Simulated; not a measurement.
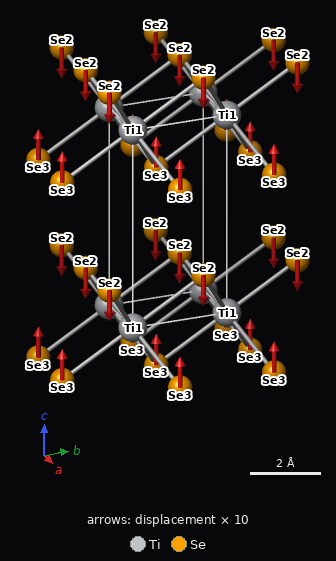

This is a relaxation of a crystal of TiSe2 (built on the CdI2 type) (coarse preliminary run). The starting structure is drawn; red arrows show the displacements (the part carried along by the change of the cell is left out), 10 times their true length.

A ball-and-stick model of the cell of the calculation, seen slightly off an axis.

Level of theory: DFT PBE, scalar-relativistic, plane waves, PAW. (plane-wave cutoff 420 eV; k-point mesh 6 × 6 × 4; occupations gaussian; smearing width 0.05 eV; no spin polarisation; cell and atoms relaxed; force threshold 0.03 eV/Å; at most 60 steps)

Which element moves most?

Answer. Selenium: up to 0.092 Å, against 0.000 Å for titanium.

What did the optimiser do to the structure, and how much energy did it gain?

Answer. After 4 accepted moves (5 points after the start) the energy has fallen by 31.3 meV per atom. Largest force component: 0.43 eV/Å at the start, 0.00022 eV/Å at the end. Pressure: 1.69 GPa at the start and 0.13 GPa at the end. At 1 point the geometry stayed and the basis and grid were re-selected for the new cell (energy shift of 0.8 meV per atom at most each time). The largest moves relative to the cell, 0.092 Å, are those of Se2 and Se3. Se3 goes along +c. Ti stays in place. The drawn cell changes as follows: a = b 3.609 → 3.534 Å (−2.1 %), c 5.822 → 6.522 Å (+12.0 %); the volume changes by +7.4 %. Near-neighbour distances that change, for instance: Ti1–Se2 2.548 → 2.563 Å. Among the angles between lasting bonds that change: Ti1–Se2–Ti1 90.2° → 87.1°, Se2–Ti1–Se3 89.8° → 92.9°, Se2–Ti1–Se2 90.2° → 87.1°. The space group stays P-3m1 (No. 164). The run took 7.4 s on 4 threads of AMD EPYC 7R43 64-Core Processor (Zen 3), with other jobs on the host, peak memory 0.47 GiB.

Limits of the set-up: without a dispersion correction the spacing of layers or molecules that only dispersion holds together is unreliable.
